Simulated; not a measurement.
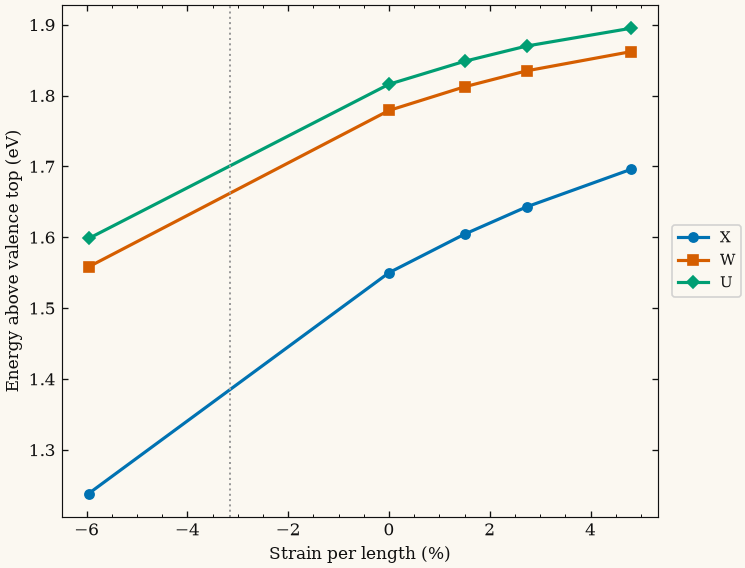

Lowest conduction level at each named k point, counted from the valence-band top at X. The names follow the standardised cell of this lattice; in reduced coordinates of the cell that was run, X is (−0.5, −0.5, 0), W is (−0.5, −0.25, 0.25) and U is (−0.375, −0.375, 0.25). One run is left out (dotted line).

System: zincblende LuSb, space group F-43m, 2 atoms in the primitive cell, relaxed with r2SCAN; unstrained, cubic a = 6.804 Å. All lengths are scaled by the strain listed; symmetry fixes the atoms. Points keep the names and reduced coordinates of the unstrained primitive cell. Method: PBE, built-in PAW set, no spin polarisation, no spin-orbit coupling, 6×6×6 k mesh, 420 eV cutoff, Fermi-Dirac smearing of 0.02 eV.

| strain | X (eV) | W (eV) | U (eV) |
| --- | --- | --- | --- |
| −5.96 % | 1.24 | 1.56 | 1.60 |
| 0 % | 1.55 | 1.78 | 1.82 |
| +1.5 % | 1.60 | 1.81 | 1.85 |
| +2.73 % | 1.64 | 1.83 | 1.87 |
| +4.81 % | 1.70 | 1.86 | 1.90 |

What does the missing run, at −3.15 %, give?

Fits through the other points give 1.40 eV at X, 1.68 eV at W and 1.72 eV at U (parabolas). The run itself gives 1.41, 1.68 and 1.72 eV, within 0.01 eV of the estimates.

Which of these conduction levels is lowest, and does that change?

The lowest is the one at X, over the whole range, so among these points the gap stays direct.

Spin-orbit coupling is left out, which matters for Lu and Sb. LDA, GGA and most meta-GGA functionals understate gaps. Semilocal functionals put the filled 4f levels of Lu too high. The cell was built by a generator and needn't be a form met in nature. Γ is left out: the lowest level there has a kink along the series, as when two levels cross.

Time and hardware: 6 timed runs behind this (PBE single point; inputs of 2 atoms) needed 1.2 to 5.2 s of wall time each (median 2.4 s), on 2 to 4 threads of Intel Xeon Platinum 8259CL (Skylake/Cascade Lake), where recorded. Launch command of the longest: `dft run input.yaml --threads 4 --pin off --max-ram 3686MiB --backend cpu --events-out ev --progress --plain --runs-dir out`. Some hosts were shared, and the program was a development build.
